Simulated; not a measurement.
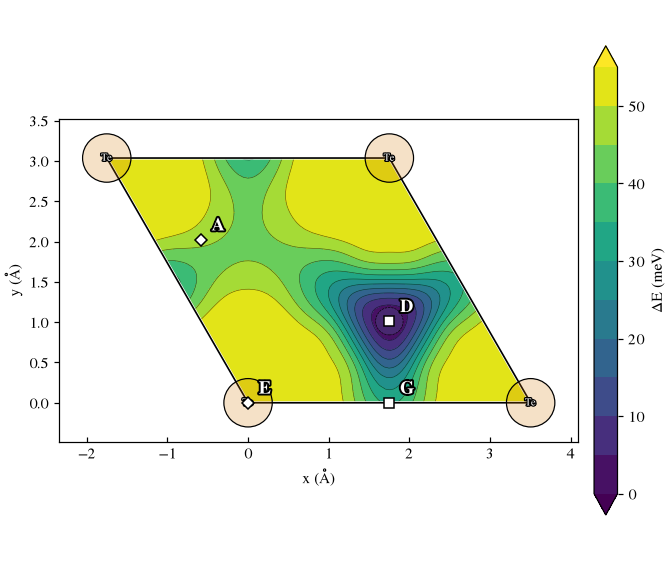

Li on a two-dimensional sheet of Te₂Mo of the 1H type (3 atoms of substrate and one adsorbate in a 1 × 1 cell). Li is moved over the surface cell; relaxed at each place: the height of the adsorbate's atoms; substrate rigid; the origin of the map has the adsorbate above Te2. Places are given modulo a cell vector. The map is drawn in real space over the plane of the surface. The scan uses a 6 × 6 grid; 10 points were computed and 26 follow by symmetry. All energies are given in meV relative to the lowest grid point. With one adsorbate in each 1 × 1 cell, its nearest image is 3.5 Å away, so neighbouring adsorbates interact. Computed with an electronic-structure code, DFT PBE+D3(BJ), scalar-relativistic, plane waves, PAW. Settings: cutoff 420 eV, k-mesh 9×9×1, gaussian smearing 0.05 eV, spin-polarised.

The picture shows filled contours, labelled circles for the atoms of the top layer and small ones for the second layer, the outline of one cell of the plane, one colour for all values above the top of the scale, lettered points. Between grid points the surface is interpolated.

Is A the lowest point of the computed grid?

Answer. No. A lies 46.7 meV above the lowest grid point, which is at a threefold hollow over a second-layer Mo atom, (4/6, 2/6) of the cell vectors.

What kind of point is each of D, E: minimum, saddle, maximum or slope?

Answer. D: minimum; E: minimum. (In these two coordinates alone; a stationary point may lie a little off the grid point.)

Rank the lettered points by energy, lowest first.

Answer. D (0.0 meV), G (34.4 meV), A (46.7 meV), E (51.8 meV).

PAW datasets: the set soft_1.

Time and hardware: the run behind this (4 atoms in its input) needed 38 min on one thread of Arm Neoverse N1. Command: `dft run input.yaml --threads 1 --pin off --max-ram 3072MiB --backend cpu --events-out ev --progress --plain --runs-dir out`. The host was shared, and the program was a development build.
